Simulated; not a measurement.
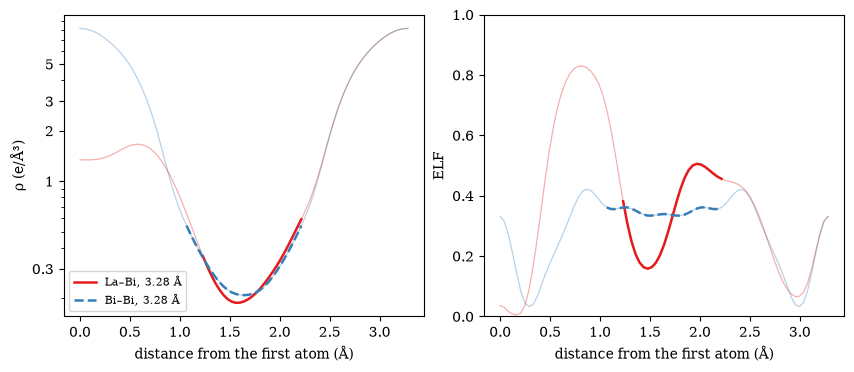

*LaBi. Valence charge density (pseudo) and ELF along straight lines between neighbouring atoms. Thin, pale parts lie inside the atomic spheres.*

Space group P4/mmm; a generated structure, not necessarily the stable one; computed pressure about 17 GPa in this cell.

Theory: DFT r2SCAN, scalar-relativistic, plane waves, PAW.

Core electrons are frozen (PAW), and the valence fields are smoothed inside the atomic spheres.

Compare the contacts.

La–Bi (3.28 Å): ρ is about 0.19 e/Å³ halfway; the ELF peaks at about 0.50 in the valence shell of Bi, 1.3 Å from its nucleus, and drops to about 0.15 between the two atoms: no localised pair shows between them.
Bi–Bi (3.28 Å): ρ at the midpoint is about 0.21 e/Å³; the ELF is about 0.35 at the midpoint.

Cost: the r2SCAN cell relaxation behind this (2 atoms in its input) took 33 s (wall time) on 2 threads of Intel Xeon 6975P-C (Granite Rapids), with a peak memory of 0.62 GiB. The host was shared, and the program was a development build.
